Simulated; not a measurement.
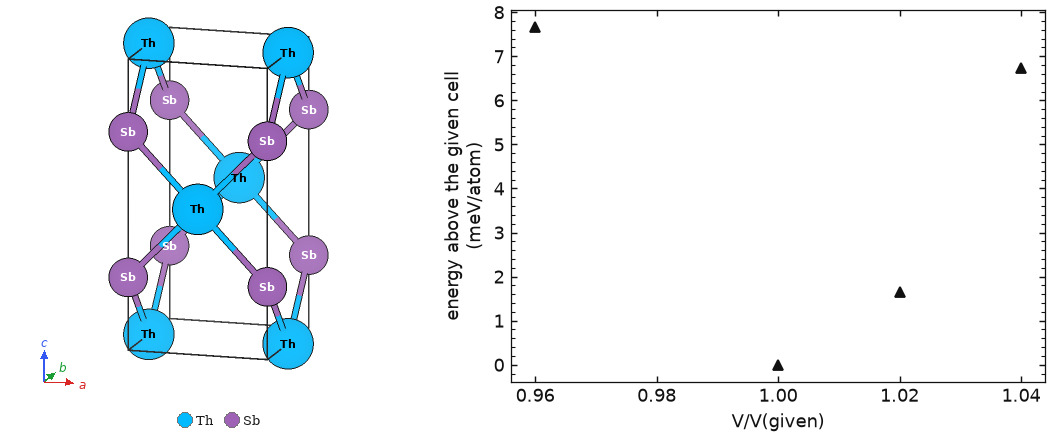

The figure shows the energy above the given cell against V/V(given) for ThSb, space group P4_2/mmc (No. 131) (cell built by us, not taken from a database). The conventional cell is drawn beside the plot.

Cell as given: a = 4.266 Å, b = 4.266 Å, c = 8.780 Å, α = 90.00°, β = 90.00°, γ = 90.00°; 4 atoms.

Computed with an electronic-structure code: plane-wave density functional theory, PAW datasets, Gaussian smearing 0.05 eV: equation of state, the given cell scaled in volume with shape and atoms relaxed at each volume (as far as symmetry leaves them free); third-order Birch-Murnaghan fit. Level: PBEsol, no spin polarisation.

- PAW set: soft_2
- wave cutoff: 420 eV
- k mesh: 8×8×4
- symmetry use: detected

V(given) is 39.94 Å³/atom.

The point at V/V(given) 0.98 is left out of the plot. What does the calculation give there?

```json
{"V/V(given)": "0.98", "energy above the given cell (meV/atom)": "1.87"}
```

Wall-clock times with 4 atoms in the input, where recorded: PBEsol fixed-volume relaxation (2 runs), 33 to 34 s each; PBEsol single point, 35 s. They ran on 4 threads of Arm Neoverse N1. This isn't a like-for-like benchmark. The hosts were shared with other jobs. The program was a development build.
